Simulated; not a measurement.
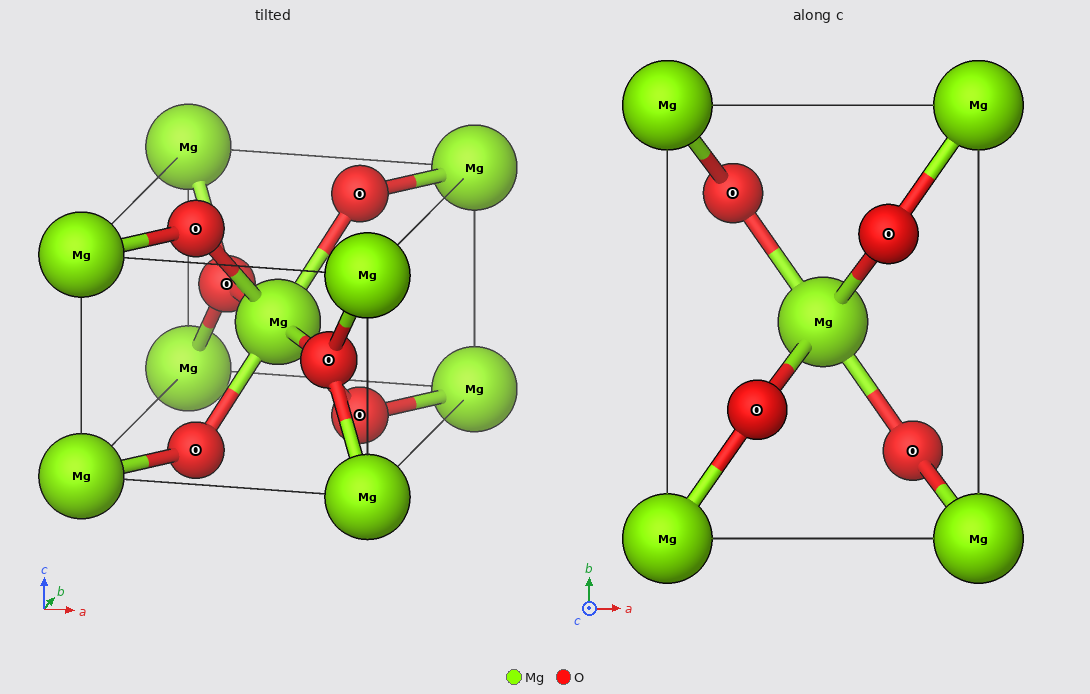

An orthographic ball-and-stick view of the structure, slightly off an axis and along the c axis. Thin lines show the conventional unit cell, with boundary atoms drawn in all their periodic places.

The lattice constants are a = 4.01 Å, b = 5.59 Å, c = 3.12 Å, α = 90.00°, β = 90.00°, γ = 90.00°.

Connected in the drawing: Mg–O up to 2.55 Å (cut-off distances).

Q: What is the chemical formula?

A: MgO₂. The cell holds 2 Mg, 4 O, counting shared atoms by their share.

Q: What is the space group?

A: Pnnm (No. 58), with Mg on 2a and O on 4g.

Q: How is Mg coordinated?

A: Six O in a distorted octahedral arrangement at about 2.0 to 2.1 Å.

Q: What lies around O?

A: Three Mg at about 2.0 to 2.1 Å.

Q: Is the bonded network molecular, chain-like, layered or three-dimensional?

A: The bonds build a three-dimensional framework.

It goes back to a textbook structure type filled with these elements (whether it is the usual form wasn't checked). Earlier steps of the study may have refined or changed the cell and positions. A calculation with the program used it as input.

Run time: the PBE single point behind this (6 atoms in its input) took 16 s of wall time on one thread of Arm Neoverse V2, with a peak memory of 0.41 GiB. Command: `dft run input.yaml --threads 1 --pin off --max-ram 2560MiB --backend cpu --events-out ev --progress --plain --runs-dir out`. The host was shared, so the time is rough. The program was a development build.
